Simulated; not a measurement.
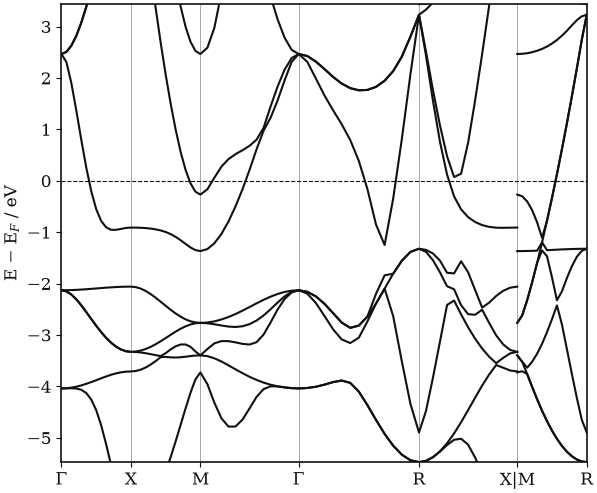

Band structure. Energies are counted from the Fermi level.

What lattice type does the k path imply?

Answer. A simple cubic lattice: the path Γ–X–M–Γ–R–X|M–R runs through the special points of its Brillouin zone.

This input was run:

```yaml
crystal:
  lattice:
    - [3.17167, 0.0, 0.0]
    - [0.0, 3.17167, 0.0]
    - [0.0, 0.0, 3.17167]
  atoms:
    - { symbol: Ge, position: [0.0, 0.0, 0.0] }
    - { symbol: Pd, position: [0.5, 0.5, 0.5] }
hamiltonian:
  xc: pbesol
  pseudopotentials: { kind: paw }
kpoints:
  mp_grid: { grid: [5, 5, 5] }
  band_path:
    path:
      - [[0.0, 0.0, 0.0], [0.0, 0.5, 0.0], [0.5, 0.5, 0.0], [0.0, 0.0, 0.0], [0.5, 0.5, 0.5], [0.0, 0.5, 0.0]]
      - [[0.5, 0.5, 0.0], [0.5, 0.5, 0.5]]
    npoints: 14
scf:
  occupations: { method: fermi_dirac, width: 0.05 }
  n_extra_bands: 6
output:
  forces: true
  stress: true
  eigenvalues: true
  fatbands: false
  write_density: true
  write_potential: true
  elf: true
  volumetric_format: npy
```

System: CsCl-type PdGe, space group Pm-3m (No. 221), 2 atoms in the cell.

Level of theory: PBEsol, built-in PAW, no spin polarisation, no spin-orbit coupling, 5×5×5 k mesh, 420 eV cutoff, Fermi-Dirac smearing of 0.05 eV.

Does this material conduct, going by its bands?

Answer. A metal: bands cross the Fermi level along this path.

Which levels at Γ lie nearest to the Fermi level?

Answer. At Γ the nearest levels lie 2.13 eV below and 2.47 eV above the Fermi level.

The k mesh is coarse (spacing up to 0.40 Å⁻¹), so the values aren't converged. The PAW data sets were made with another functional. The cell is at −8 GPa in this functional. The cell was built by a generator and needn't be a form met in nature. Bands are joined in order of energy, so crossings between the computed points show as kinks or gaps.

Time and hardware: the PBEsol band structure behind this (2 atoms in its input) took 1.2 s on 2 threads of Arm Neoverse V1, with a peak memory of 0.27 GiB. Command: `dft run input.yaml --threads 2 --pin off --max-ram 5632MiB --backend cpu --events-out ev --progress --plain --runs-dir out`. The host was shared with other jobs. The program was a development build.
